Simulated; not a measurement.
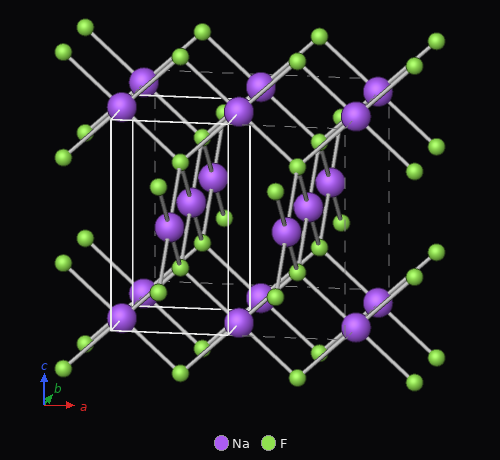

NaF (space group P4_2/mmc, No. 131): the input geometry of an electronic-structure calculation (not necessarily at equilibrium); the starting structure was generated, so it need not be a known form of this composition.

Bonds are taken as F–Na below 2.5 Å; no other contact counts. The graph is simplified in the usual way: terminal and isolated atoms are pruned, two-connected atoms become edges.

### What kind of net remains, and which atoms are its nodes?

A binodal (4,4)-connected, three-periodic net: F is a 4-connected node; Na is a 4-connected node, in the ratio 1:1.

### Which named net is it?

It is the pts net, known from cooperite, PtS.

### Is the net interpenetrated?

It is a single net, without interpenetration.

### How many nodes does the smallest cycle have?

Four.

### Give the first ten terms of the coordination sequence (nodes one, two, three … edges away).

F: 4, 10, 24, 42, 64, 90, 124, 162, 204, 250; Na: 4, 10, 24, 42, 64, 92, 124, 162, 204, 252.

The simplified net, drawn on the atoms' positions. Nodes are coloured by element. Edges to nodes outside the piece are drawn as stubs.

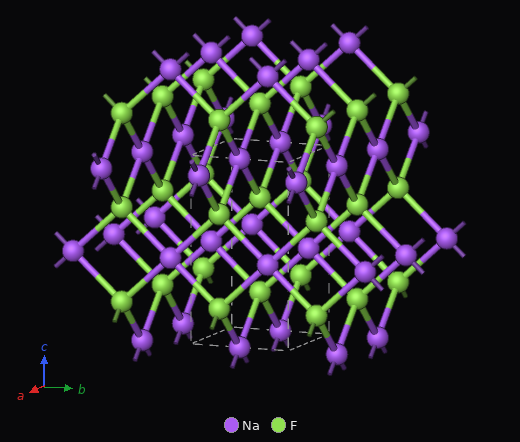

Timing: the PBE single point behind this (4 atoms in its input) took 31 s of wall time on one thread of Arm Neoverse V1, with a peak memory of 0.37 GiB. Command: `dft run input.yaml --threads 1 --pin off --max-ram 2048MiB --backend cpu --events-out ev --progress --plain --runs-dir out`. The host was shared with other jobs. The program was a development build.
